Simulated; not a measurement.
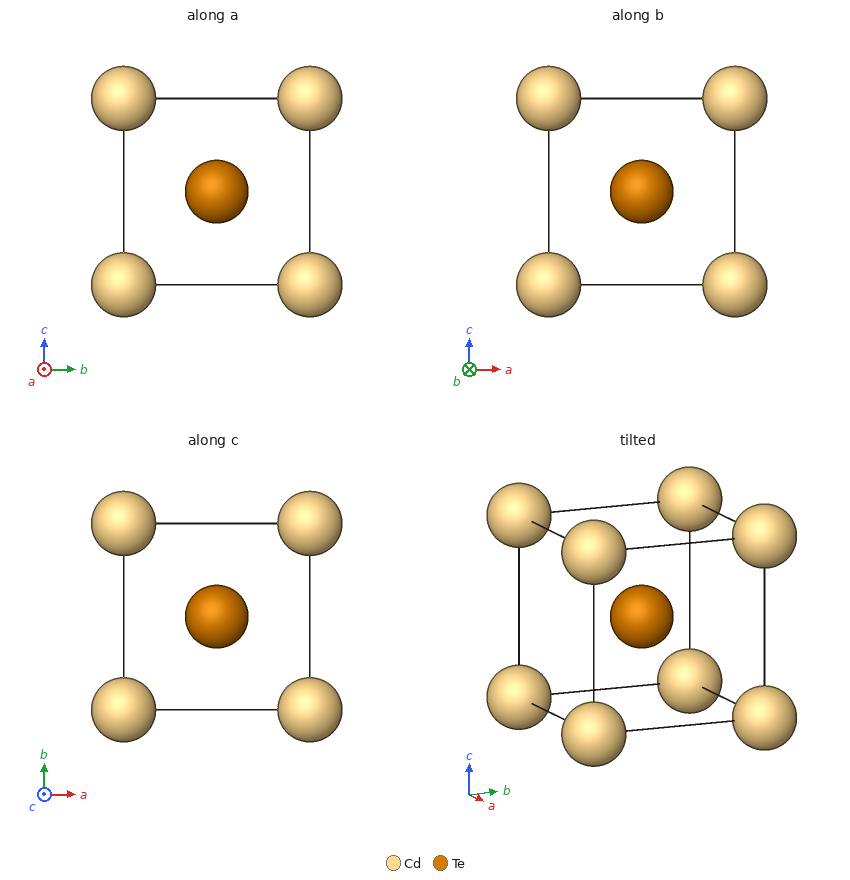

Drawn in the spheres-only manner and seen along the a axis, along the b axis, along the c axis and slightly off an axis. The frame is the conventional unit cell; atoms at its boundary are shown with their periodic copies.

Lattice parameters: a = 3.7844 Å, b = 3.7844 Å, c = 3.7844 Å, α = 90.000°, β = 90.000°, γ = 90.000°.

### Turn the picture into a CIF with its space group and independent sites.

```cif
data_structure
_symmetry_space_group_name_H-M 'P m -3 m'
_symmetry_Int_Tables_number 221
_cell_length_a 3.7844
_cell_length_b 3.7844
_cell_length_c 3.7844
_cell_angle_alpha 90.000
_cell_angle_beta 90.000
_cell_angle_gamma 90.000
_cell_volume 54.20
loop_
_atom_site_label
_atom_site_type_symbol
_atom_site_symmetry_multiplicity
_atom_site_Wyckoff_symbol
_atom_site_fract_x
_atom_site_fract_y
_atom_site_fract_z
_atom_site_occupancy
Cd1 Cd 1 a 0.0000 0.0000 0.0000 1
Te1 Te 1 b 0.5000 0.5000 0.5000 1
```

The structure was taken from a random cell made by a generator, so it need not be a real form of the compound. A relaxation with DFT PBE, scalar-relativistic, plane waves, PAW gave the geometry drawn.

The PBE cell relaxation behind this (2 atoms in its input) needed 61 s (wall time) on one thread of Intel Xeon at 2.5 GHz (Skylake/Cascade Lake), with a peak memory of 0.45 GiB. Launch command: `dft run input.yaml --threads 1 --pin off --max-ram 2560MiB --backend cpu --events-out ev --progress --plain --runs-dir out`. The host was shared, and the program was a development build.
